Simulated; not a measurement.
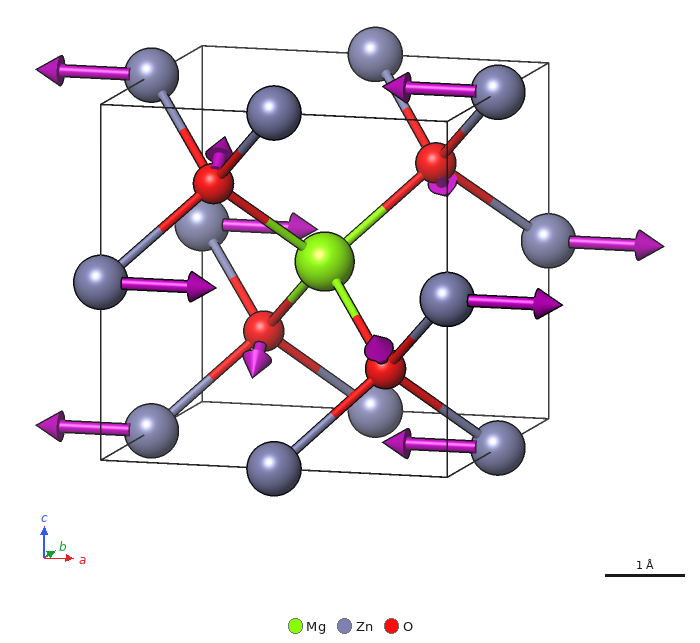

The lowest optical mode of solid MgZn$_{3}$O$_{4}$ (a generated structure), space group P-43m (No. 215), at the zone centre. The purple arrows give the relative displacements of the atoms. The picture is a ball-and-stick view of the cell of the calculation, seen slightly off an axis.

Theory: DFT PBE, scalar-relativistic, plane waves, PAW.

The input:
```yaml
crystal:
  lattice:
    - [4.6135446448, 0.0, 0.0]
    - [0.0, 4.6135446448, 0.0]
    - [0.0, 0.0, 4.6135446448]
  atoms:
    - { symbol: Mg, position: [0.5, 0.5, 0.5] }
    - { symbol: Zn, position: [0.5, 0.0, 0.0] }
    - { symbol: Zn, position: [0.0, 0.0, 0.5] }
    - { symbol: Zn, position: [0.0, 0.5, 0.0] }
    - { symbol: O, position: [0.2516596075, 0.7483403925, 0.2516596075] }
    - { symbol: O, position: [0.2516596075, 0.2516596075, 0.7483403925] }
    - { symbol: O, position: [0.7483403925, 0.7483403925, 0.7483403925] }
    - { symbol: O, position: [0.7483403925, 0.2516596075, 0.2516596075] }
basis:
  ecutwfc: 420
kpoints:
  mp_grid: { grid: [6, 6, 6] }
hamiltonian:
  xc: pbe
scf:
  occupations: { method: fixed }
output:
  eigenvalues: true
phonons:
  method: dfpt
  dielectric: true
  rigid_motions: translations
  eigenvectors: true
  qmesh: [2, 2, 2]
  temperatures: { t_max: 1000, t_step: 100 }
  qpath:
    path:
      - [[0.0, 0.0, 0.0], [0.0, 0.5, 0.0], [0.5, 0.5, 0.0], [0.0, 0.0, 0.0], [0.5, 0.5, 0.5], [0.0, 0.5, 0.0]]
      - [[0.5, 0.5, 0.5], [0.5, 0.5, 0.0]]
    npoints: 8
```

Command:
```bash
dft run input.yaml --threads 1 --pin off --max-ram 2560MiB --backend cpu --events-out ev --progress --plain --runs-dir out
```

Frequencies are those without the non-analytic (LO–TO) term.

Q: Is the structure stable against all modes at this point?

A: Yes: this softest mode has a real frequency, and so have all others here. That speaks for this wave vector alone: the rest of the zone isn't judged here. This is the T₁ mode (triply degenerate; one member of the set is drawn) at 130 cm⁻¹, the lowest optical level, silent by symmetry (neither infrared- nor Raman-active). The Mg atoms stay at rest; atoms of one kind move against one another, with no net shift of any sublattice; it mainly bends the Mg–O, O–Zn bonds; the kinetic energy is shared as Zn 92 %, O 8 %.

The PBE phonon run behind this needed 33 min on one thread of Intel Xeon at 2.5 GHz (Skylake/Cascade Lake), with a peak memory of 1.9 GiB. The host was shared with other jobs. The program was a development build.
